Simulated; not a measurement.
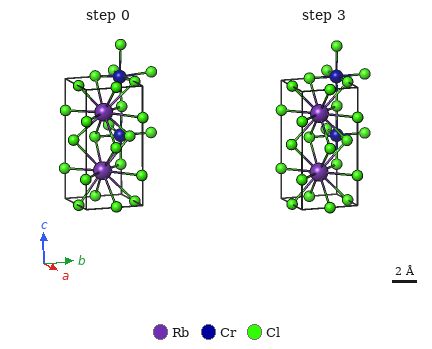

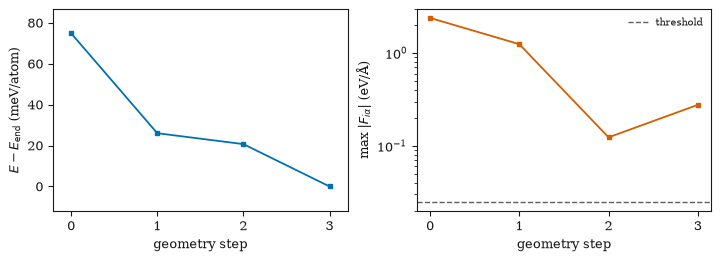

First and last geometry of a relaxation of solid RbCrCl$_{3}$ (a generated structure, set up in P1) (coarse preliminary run), with the history of the run. Style: ball-and-stick. Shown: the cell of the calculation, slightly off an axis.

Computed with an electronic-structure code, DFT PBE, scalar-relativistic, plane waves, PAW. (plane-wave cutoff 420 eV; k-point mesh 4 × 4 × 2; occupations gaussian; smearing width 0.2 eV; collinear spin; cell and atoms relaxed; force threshold 0.025 eV/Å; at most 60 steps)

**What do the curves and the structures tell?**

The run was cut off at its time limit before it had confirmed the relaxation, so the last structure need not be the relaxed one. The largest move relative to the cell is that of a Cl atom, 0.35 Å along [0 1 −1]. By element the largest moves are Cl 0.35 Å, Cr 0.19 Å, Rb 0.14 Å. The volume changes by −0.7 %, with a 4.925 → 4.994 Å (+1.4 %), b 5.017 → 4.976 Å (−0.8 %), c 10.281 → 10.147 Å (−1.3 %), α 90.1° → 89.9°, β 90.2° → 90.0°, γ 88.5° → 89.9°. Near-neighbour distances that change, for instance: Cl–Rb 3.992 → 3.622 Å, Cl–Cr 2.890 → 2.555 Å, Cl–Rb 3.854 → 3.554 Å, Cl–Rb 3.221 → 3.506 Å. Among the angles between lasting bonds that change: Cr–Cl–Cr 161.4° → 178.2°, Cl–Cr–Cl 161.4° → 178.2°, Cr–Cl–Cr 160.1° → 176.1°. The space group stays P1 (No. 1). The energy falls by 74.9 meV per atom in 3 geometry steps. Largest force component: 2.4 eV/Å at the start, 0.28 eV/Å at the end. The pressure goes from 1.72 to 0.17 GPa.

| step | E − E(0), meV/atom | largest force component, eV/Å | pressure, GPa | volume, Å³/atom |
| --- | --- | --- | --- | --- |
| 0 | 0.00 | 2.3910 | 1.72 | 25.394 |
| 1 | -48.86 | 1.2472 | 0.42 | 25.596 |
| 2 | -54.20 | 0.1236 | 3.71 | 23.212 |
| 3 | -74.91 | 0.2771 | 0.17 | 25.216 |

The PBE cell relaxation behind this (10 atoms in its input) was stopped at its time limit after 6.5 min of wall time on one thread of Arm Neoverse V1, with a peak memory of 0.71 GiB. The command was `dft run input.yaml --threads 1 --pin off --max-ram 2048MiB --backend cpu --events-out ev --progress --plain --runs-dir out`. The host was shared, so the time is rough. The program was a development build.
